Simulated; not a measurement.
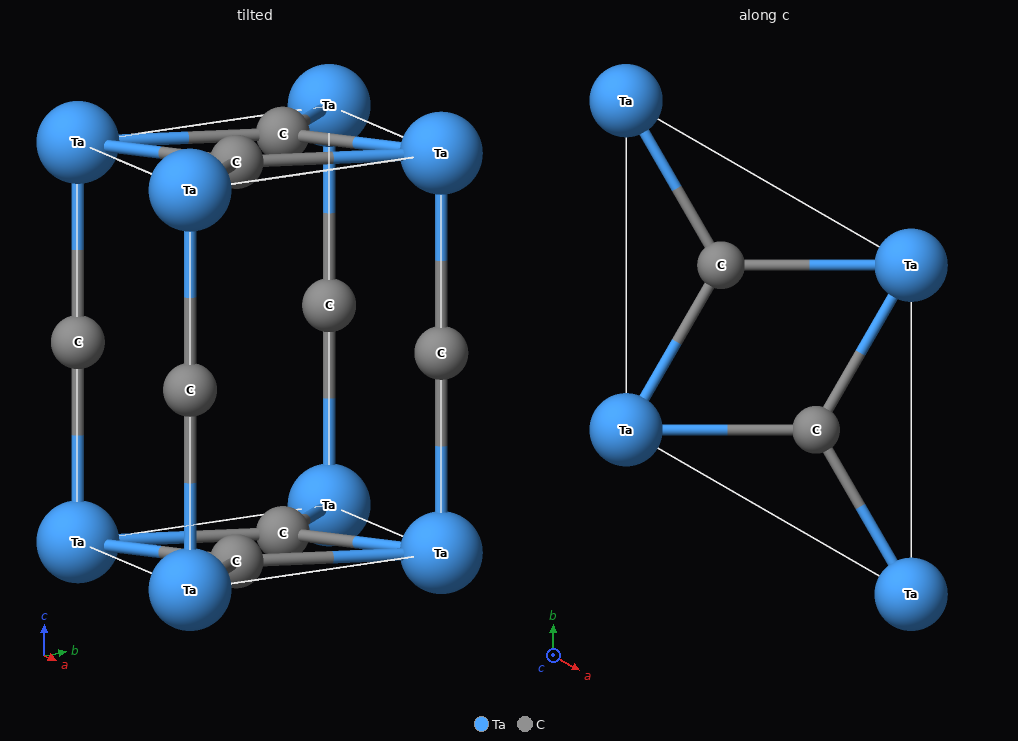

Structure drawing (ball-and-stick), viewed slightly off an axis and along the c axis. Atoms at the boundary of the conventional unit cell (the box) are drawn once for each face, edge or corner they touch. Cell: a = 3.88 Å, b = 3.88 Å, c = 4.20 Å, α = 90.00°, β = 90.00°, γ = 120.00°.

The structure comes from a random cell made by a generator, so it need not be a real form of the compound. Earlier steps of the study may have refined or changed the cell and positions. An electronic-structure calculation with the program was run on it.

### Characterise what is shown.

The stoichiometry is TaC3. The atoms follow space group P6/mmm (No. 191); the Bravais lattice is primitive hexagonal. In the cell are 1 Ta, 3 C, which makes 1 formula unit. Ta is linked to eight C at about 2.1 to 2.2 Å. C takes two kinds of site: 2c with three Ta in a trigonal planar arrangement at about 2.2 Å; 1b with two Ta in a linear arrangement at about 2.1 Å. The bonds build a three-dimensional framework.

Method: DFT PBE, scalar-relativistic, plane waves, PAW; 420 eV cutoff, 12×12×12 k-mesh, Gaussian smearing of 0.1 eV, no spin polarisation.

### Does it come out as a metal, or with a gap?

No gap: in this calculation bands cross the Fermi level.

### Give the Bader charge of each element.

Ta +1.95 e; C -0.71 to -0.62 e.

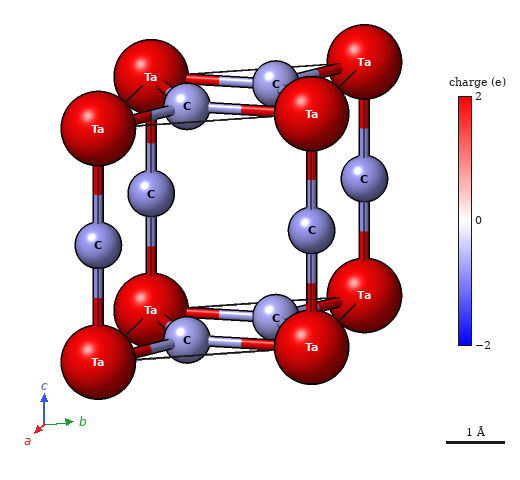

The atoms coloured by those charges. The run's cell of 4 atoms is drawn.

### Does the calculation find this structure at rest?

Yes. All forces vanish to within 0.01 eV/Å. The pressure is 0.0 GPa, close to zero.

Cost: the PBE single point behind this (4 atoms in its input) took 98 s of wall time on one thread of Intel Xeon Platinum 8259CL (Skylake/Cascade Lake), with a peak memory of 0.5 GiB. Command: `dft run input.yaml --threads 1 --pin off --max-ram 2560MiB --backend cpu --events-out ev --progress --plain --runs-dir out`. The host was shared with other jobs. The program was a development build.
